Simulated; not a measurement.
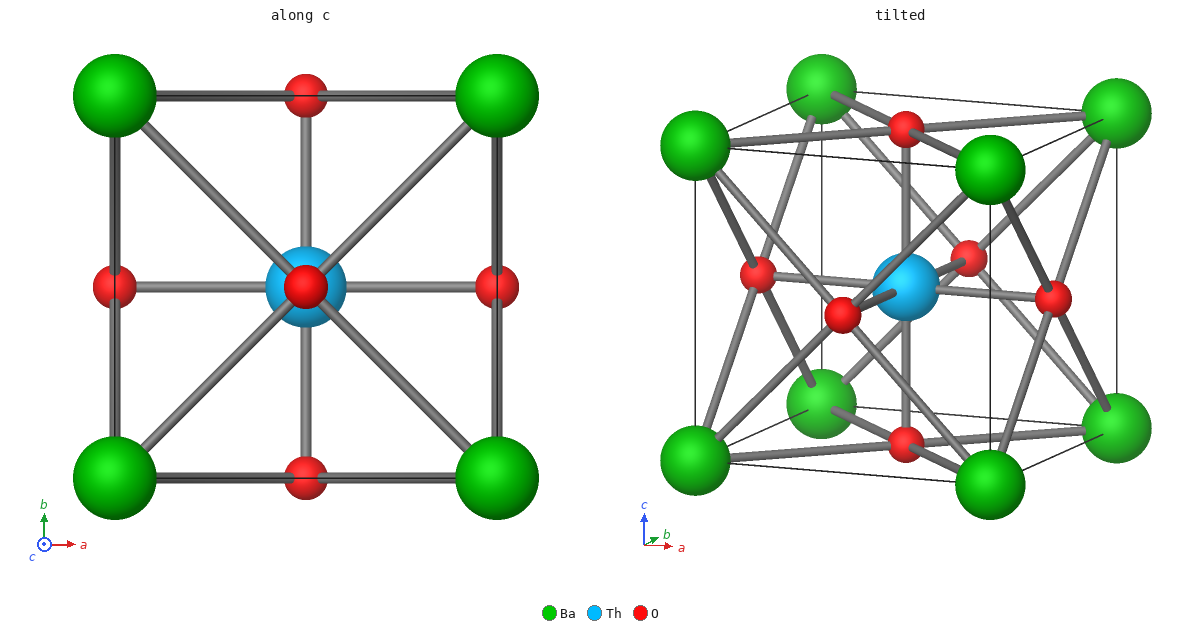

Ball-and-stick drawing of the structure, looking along the c axis and slightly off an axis. The lines enclose the conventional unit cell; boundary atoms appear with their images.

BaThO$_{3}$, space group Pm-3m (No. 221), a = 4.60 Å, b = 4.60 Å, c = 4.60 Å, α = 90.00°, β = 90.00°, γ = 90.00°.

Computational set-up: DFT PBE, scalar-relativistic, plane waves, PAW, an energy cutoff of 420 eV, a 6×6×6 grid in reciprocal space, Gaussian smearing of 0.05 eV, no spin polarisation.

Question: What does the calculation say: metal or gapped?

Answer: An insulator at this level, with a gap of 3.21 eV on the k-mesh (the true edges may lie between mesh points, so the gap can be somewhat smaller).

Question: Under what pressure is the structure?

Answer: The computed pressure is -0.6 GPa (stretched: it would shrink).

It goes back to a structure type known for this compound. The cell was then set to another volume. It went into a calculation with the program.

Run time: the PBE single point behind this (5 atoms in its input) took 0.6 s of wall time on 8 threads (processor not recorded). Command: `dft run input.yaml --threads 8 --pin off --max-ram 12288MiB --backend cpu --events-out ev --progress --plain --runs-dir out`. The program was a development build.
